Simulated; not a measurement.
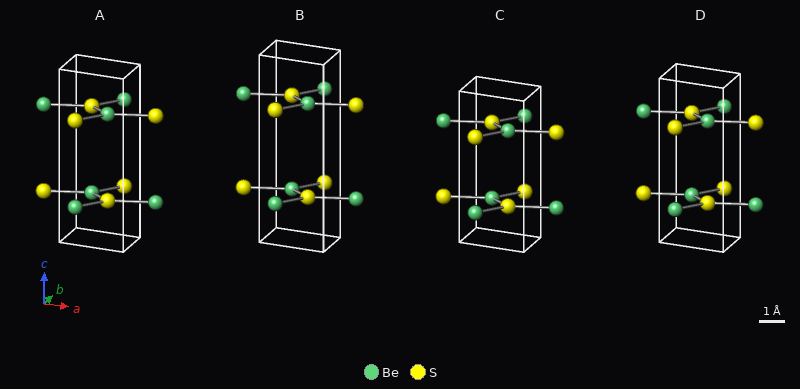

4 geometries from one relaxation of crystalline BeS (built on the h-MgO (five-fold) type), in shuffled order. Style: ball-and-stick. Shown: the cell of the calculation, slightly off an axis.

These are results of an electronic-structure code, DFT, PBEsol, plane waves, PAW, not measurements. Settings: plane-wave cutoff 420 eV; k-point mesh 12 × 12 × 4; occupations fermi dirac; smearing width 0.02 eV; no spin polarisation; cell and atoms relaxed; force threshold 0.005 eV/Å.

Q: Order the frames from highest to lowest energy.

A: B, A, D, C. They are steps 0, 2, 3, 7, at +19.8 meV per atom, +9.5 meV per atom, +4.1 meV per atom relative to the last. The atoms keep their places relative to the cell (all moves are under 0.005 Å). Cell: a = b 3.460 → 3.471 Å (+0.3 %), c 7.704 → 6.215 Å (−19.3 %). Volume −18.8 %. Some distances before and after: Be–S 1.998 → 2.004 Å. The space group stays P6_3/mmc (No. 194). Over 6 accepted moves (7 points after the start) the energy falls by 19.8 meV per atom. All forces vanish by symmetry, so only the cell relaxes. The pressure goes from −1.20 to 0.00 GPa. The SCF was repeated once at an unchanged geometry on a basis and grid sized afresh for the cell, which shifted the energy by 0.1 meV per atom at most. The run took 27 s on 2 threads of AMD EPYC (Zen 3), with other jobs on the host, peak memory 0.39 GiB.

Limits of the set-up: without a dispersion correction the spacing of layers or molecules that only dispersion holds together is unreliable.
